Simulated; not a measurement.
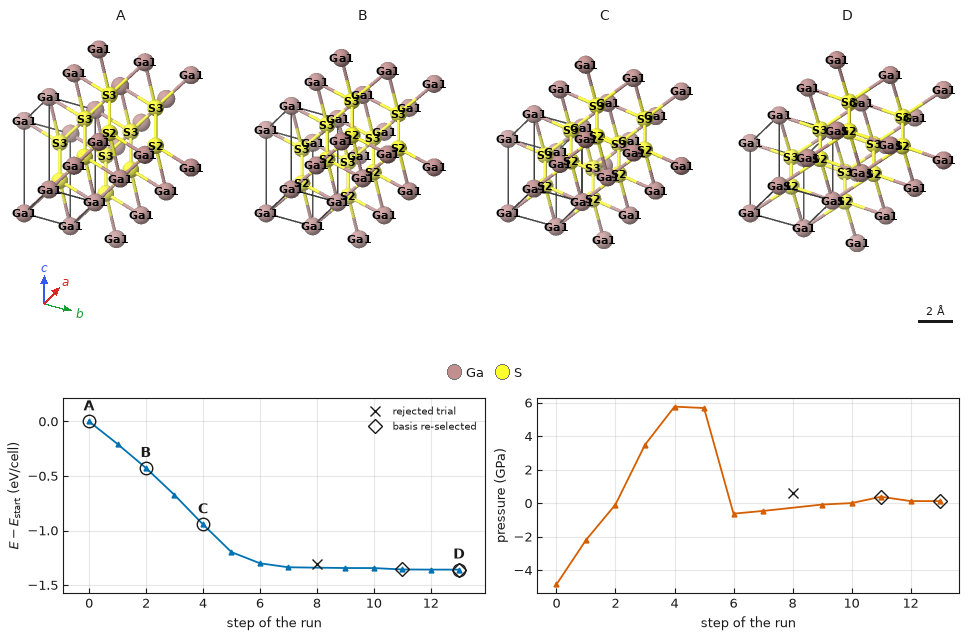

Frames of a relaxation of solid GaS2 (a generated structure, set up in P4/mmm) (coarse preliminary run), marked on the history of the run. The picture is a ball-and-stick view of the cell of the calculation, repeated 3 × 2 × 1 with one cell outlined, seen from a free direction.

These are results of an electronic-structure code, DFT PBE, scalar-relativistic, plane waves, PAW, not measurements. Set-up: plane-wave cutoff 420 eV; k-point mesh 6 × 6 × 4; occupations gaussian; smearing width 0.1 eV; no spin polarisation; cell and atoms relaxed; force threshold 0.04 eV/Å; at most 70 steps.

> Describe the path.

The energy falls by 1.358 eV per cell of the calculation in 10 accepted moves (13 points after the start). The largest force component goes from 0.07 to 0.0048 eV/Å. Pressure: −4.84 GPa at the start and 0.13 GPa at the end. The line search rejected the trial step at point 8 of the run, counted from 0. At 2 points the geometry stayed and the basis and grid were re-selected for the new cell (energy shift of 12.9 meV per cell of the calculation at most each time). The largest moves relative to the cell, 0.016 Å, are those of S2 and S3. S3 goes along +c. Ga stays in place. The volume changes by +2.4 %, with a = b 3.103 → 3.598 Å (+15.9 %), c 6.403 → 4.875 Å (−23.9 %). Near-neighbour distances that change, for instance: S2–S3 3.778 → 2.845 Å, S2–S3 (another image) 2.625 → 2.030 Å, Ga1–S2 2.895 → 2.915 Å. The space group stays P4/mmm (No. 123). Energy changes below include the shifts from bases selected anew. From step 0 to 2: volume −8.5 %, energy −0.427 eV per cell of the calculation. From step 2 to 4: volume −5.1 %, energy −0.516 eV per cell of the calculation. From step 4 to 13: volume +17.9 %, energy −0.415 eV per cell of the calculation.

| step | E − E(0), meV/atom | largest force component, eV/Å | pressure, GPa | volume, Å³/atom | note |
| --- | --- | --- | --- | --- | --- |
| 0 | 0.00 | 0.0698 | -4.84 | 20.554 |  |
| 1 | -68.86 | 0.1092 | -2.20 | 19.337 |  |
| 2 | -142.41 | 0.6122 | -0.08 | 18.809 |  |
| 3 | -224.60 | 0.4490 | 3.49 | 18.037 |  |
| 4 | -314.54 | 0.3206 | 5.77 | 17.842 |  |
| 5 | -399.19 | 0.3097 | 5.68 | 18.203 |  |
| 6 | -433.34 | 0.4935 | -0.62 | 20.276 |  |
| 7 | -445.61 | 0.4036 | -0.46 | 20.685 |  |
| 8 | -436.51 | 0.9554 | 0.63 | 21.340 | rejected |
| 9 | -447.89 | 0.0840 | -0.08 | 20.809 |  |
| 10 | -447.99 | 0.0062 | 0.01 | 20.839 |  |
| 11 | -452.29 | 0.0053 | 0.39 | 20.839 | same geometry, new basis |
| 12 | -452.76 | 0.0047 | 0.13 | 21.039 |  |
| 13 | -452.78 | 0.0048 | 0.13 | 21.039 | same geometry, new basis |

Timing: the PBE cell relaxation behind this (3 atoms in its input) took 25 s of wall time on one thread of Intel Xeon Platinum 8488C (Sapphire Rapids), with a peak memory of 0.39 GiB. Command: `dft run input.yaml --threads 1 --pin off --max-ram 2560MiB --backend cpu --events-out ev --progress --plain --runs-dir out`. The host was shared with other jobs. The program was a development build.
